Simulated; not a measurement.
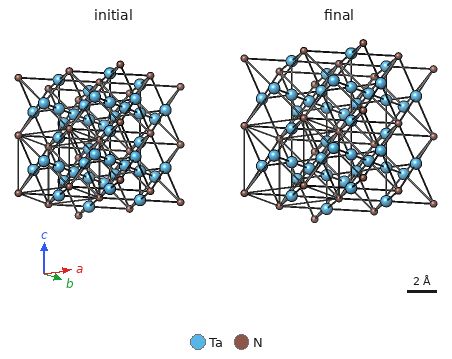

The structure of solid Ta4N (a generated structure, set up in Pm-3m) (coarse preliminary run) before (left) and after (right) a relaxation, at one scale.

The picture is a ball-and-stick view of the cell of the calculation, repeated 2 × 2 × 2 with one cell outlined, seen from a free direction.

These are results of DFT PBE, scalar-relativistic, plane waves, PAW, not measurements. Settings: plane-wave cutoff 420 eV; k-point mesh 4 × 4 × 4; occupations gaussian; smearing width 0.1 eV; no spin polarisation; cell and atoms relaxed; force threshold 0.04 eV/Å; at most 70 steps.

### What changed between the two?

The energy falls by 2194 meV per atom in 5 accepted moves (7 points after the start). All forces vanish by symmetry, so only the cell relaxes. The pressure goes from 128.37 to 0.07 GPa. The SCF was repeated twice at an unchanged geometry on a basis and grid sized afresh for the cell, which shifted the energy by 42.7 meV per atom at most. No atom moves by more than 0.005 Å relative to the cell. Cell: a = b = c 4.164 → 4.858 Å (+16.7 %). Volume +58.8 %. Some distances before and after: N–Ta 2.944 → 3.435 Å, Ta–Ta 2.944 → 3.435 Å, Ta–Ta 2.082 → 2.429 Å. The space group stays Pm-3m (No. 221). The run took 17 s on 1 thread of Intel(R) Xeon(R) Platinum 8259CL CPU @ 2.50GHz (Skylake/Cascade Lake) (shared host), peak memory 0.44 GiB.

Limits of the set-up: the k-point mesh may be coarse for a cell with partly filled bands.
